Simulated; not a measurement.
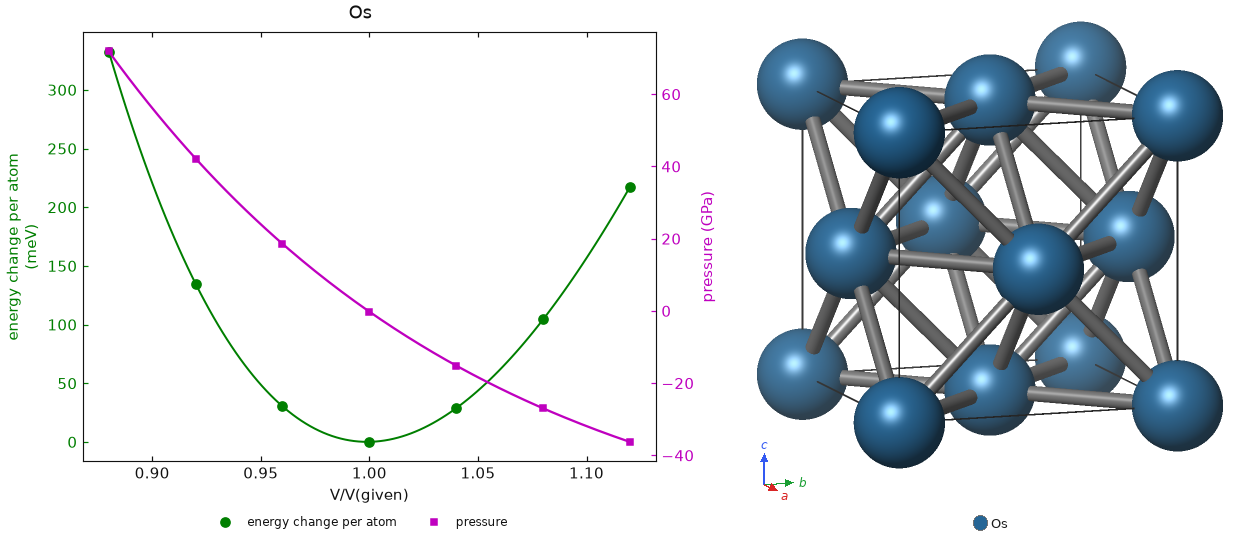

Plotted: energy change per atom and pressure against V/V(given) for Os, space group Fm-3m (No. 225). The conventional cell is drawn beside the plot.

Starting cell:
```xyz
1
Lattice="0.0000 1.9167 1.9167 1.9167 0.0000 1.9167 1.9167 1.9167 0.0000" Properties=species:S:1:pos:R:3 pbc="T T T"
Os    0.0000    0.0000    0.0000
```

Method: plane-wave DFT, scalar-relativistic PAW made under PBE with cores redone for the functional, no dispersion; the given relaxed cell is scaled uniformly, energy at zero smearing counts from the unscaled cell, pressure at the given Fermi-Dirac smearing is positive in compression. Level: r2SCAN, no spin polarisation.

```csv
setting,value
wave cutoff,500 eV
smearing width,0.1 eV
k mesh,16×16×16
```

V(given) is 14.08 Å³/atom.

Q: How stiff is the solid, and where is its volume at rest?

A: A third-order Birch–Murnaghan fit gives V0 = 14.07 Å³/atom, B0 = 419 GPa and B′ = 4.7.

Q: What does the pressure do across the range?

A: It falls from 72 GPa at V/V(given) 0.88 to −36 GPa at 1.12, and changes sign near 1.00.

The computed values:

| V/V(given) | energy change per atom (meV) | pressure (GPa) |
| --- | --- | --- |
| 0.88 | 333 | 72 |
| 0.92 | 135 | 42 |
| 0.96 | 30 | 19 |
| 1.00 | 0 | 0 |
| 1.04 | 29 | −15 |
| 1.08 | 104 | −27 |
| 1.12 | 217 | −36 |

Time and hardware: 7 timed runs behind this (r2SCAN equation of state) took 4.1 to 9.4 s of wall time each (median 4.7 s), on one thread of Intel Xeon Platinum 8259CL (Skylake/Cascade Lake). Launch command: `dft run input.yaml --threads 1 --pin off --max-ram 3584MiB --backend cpu --events-out ev --progress --plain --runs-dir out`. The hosts were shared, and the program was a development build.
